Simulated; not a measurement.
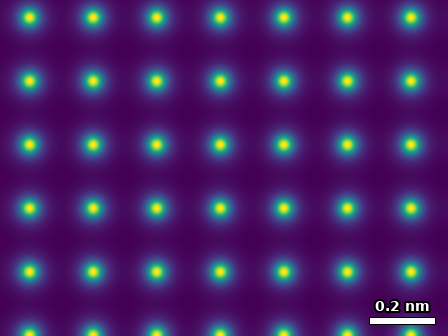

Map of the projected electrostatic potential of Co (Im-3m, No. 229) along [001]. Computed as the sum of neutral-atom potentials (tabulated electron scattering factors, B = 0.5 Å²) projected along the beam and smoothed by 0.25 Å; brighter is more positive. Structure: the input geometry of an electronic-structure calculation (not necessarily at equilibrium); the starting structure was generated, so it need not be a known form of this composition.

Interpret the image.

Answer. The columns repeat on a square net with a repeat of 1.99 Å (plane group p4mm). All columns are alike (Co). The shortest distance between visible columns is 1.99 Å in projection. Along the beam the structure repeats every 2.81 Å (by the cell; the image doesn't show it).

What mean inner potential do neutral atoms give for this crystal?

Answer. About 30 V (the sum of the forward scattering factors over the cell volume; bonding usually lowers the true value).

The PBE single point with spin-orbit coupling behind this needed 74 s of wall time on 4 threads (processor not recorded). The program was a development build.
